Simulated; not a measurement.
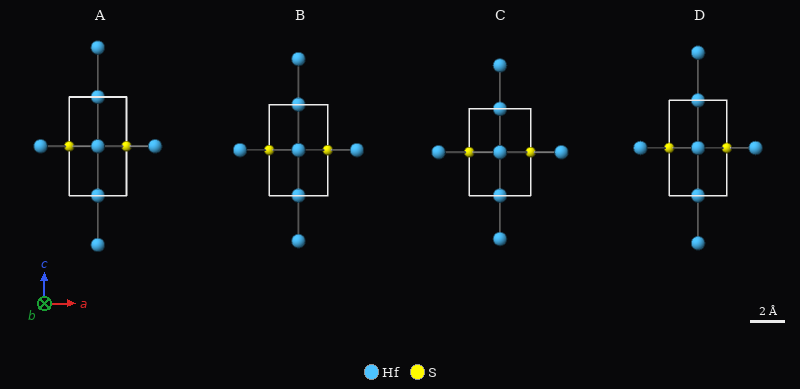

4 geometries from one relaxation of a crystal of Hf₂S (a generated structure, set up in P4/mmm) (coarse preliminary run), in shuffled order. Style: ball-and-stick. Shown: the cell of the calculation, along the b axis.

All numbers below come from DFT PBE, scalar-relativistic, plane waves, PAW. Settings: plane-wave cutoff 420 eV; k-point mesh 6 × 6 × 4; occupations gaussian; smearing width 0.1 eV; no spin polarisation; cell and atoms relaxed; force threshold 0.04 eV/Å; at most 70 steps.

Q: Order the frames from highest to lowest energy.

A: C, B, D, A. They are steps 0, 1, 2, 5, at +298 meV per atom, +84.2 meV per atom, +14.5 meV per atom relative to the last. After 4 accepted moves (5 points after the start) the energy has fallen by 298 meV per atom. All forces vanish by symmetry, so only the cell relaxes. The pressure goes from −3.47 to 0.02 GPa. At 1 point the geometry stayed and the basis and grid were re-selected for the new cell (energy shift of 0.7 meV per atom at most each time). No atom moves by more than 0.005 Å relative to the cell. The drawn cell changes as follows: a = b 3.725 → 3.469 Å (−6.9 %), c 5.257 → 5.978 Å (+13.7 %); the volume changes by −1.4 %. Near-neighbour distances that change, for instance: Hf–Hf 2.629 → 2.989 Å, Hf–Hf 3.725 → 3.469 Å, Hf–S 2.634 → 2.453 Å. The space group stays P4/mmm (No. 123). The run took 16 s on 1 thread of Intel(R) Xeon(R) 6975P-C (Granite Rapids) (shared host), peak memory 0.42 GiB.
